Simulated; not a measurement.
WS

Input

```
crystal:
  lattice:
    - [0.0, 2.5264236993, 2.5264236993]
    - [2.5264236993, 0.0, 2.5264236993]
    - [2.5264236993, 2.5264236993, 0.0]
  atoms:
    - { symbol: W, position: [0.0, 0.0, 0.0], spin: 2.5 }
    - { symbol: S, position: [0.5, 0.5, 0.5] }
basis:
  ecutwfc: 420
kpoints:
  mp_grid: { grid: [14, 14, 14] }
hamiltonian:
  xc: pbe
scf:
  occupations: { method: gaussian, width: 0.1 }
  lower_state_search: "off"
output:
  forces: true
  stress: true
  eigenvalues: true
  populations: true
  write_density: true
  write_potential: true
  elf: true
  volumetric_format: npy
magnetization:
  spin_polarized: true
```

Run with:

```sh
dft run input.yaml --threads 1 --pin off --max-ram 2560MiB --backend cpu --events-out ev --progress --plain --runs-dir out
```

Below, planes, directions and counts refer to the conventional cell (a = 5.05 Å, b = 5.05 Å, c = 5.05 Å, α = 90.00°, β = 90.00°, γ = 90.00°).

Space group Fm-3m; started from the rock salt prototype, which need not be the ambient phase; computed pressure about −10 GPa in this cell; the program warned that a starting moment wasn't kept; spin-polarised, but the moments vanished.

Theory: DFT PBE, scalar-relativistic, plane waves, PAW.

In a PAW calculation such maps are meaningful between the atoms, not at the nuclei.

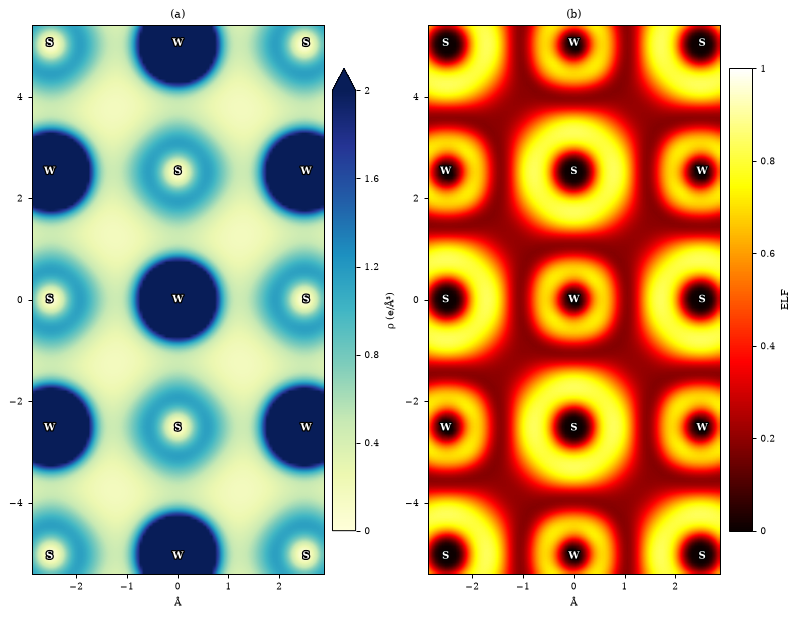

Figure 1. (a) valence electron density; (b) electron localisation function on the (001) plane of the conventional cell.

### Describe what can be read from this map.

Atoms in the plane: W and S. W–S (2.53 Å): ρ at the midpoint is about 0.46 e/Å³; the ELF peaks at about 0.85 in the valence shell of S, 0.8 Å from its nucleus, and is about 0.35 at the midpoint. Between the atoms the lowest density in this plane is 0.17 e/Å³. The features right at W lie inside the PAW spheres, where the map follows smoothed inner orbitals and isn't to be read closely.

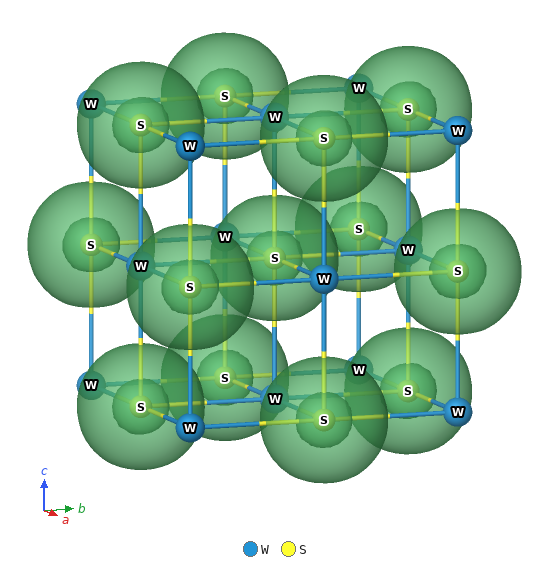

Figure 2. Isosurface of the ELF at 0.6 (green), seen slightly off an axis. Core shells and regions of very low density are left out. Sticks mark near contacts.

### Where are the electrons localised?

The ELF exceeds this value in four regions wrapped around S (the valence shell of each), counted in one cell of 8 atoms. Regions shared between cells count once.

### Metal or insulator at this level of theory?

It has no gap at the Fermi level in this calculation; for some compounds with open d or f shells that is a failure of the functional, or of the magnetic order tried, and not a property.

Run time: the PBE single point behind this (2 atoms in its input) took 22 s on one thread of Intel Xeon at 2.5 GHz (Skylake/Cascade Lake), with a peak memory of 0.4 GiB. The host was shared, so the time is rough. The program was a development build.
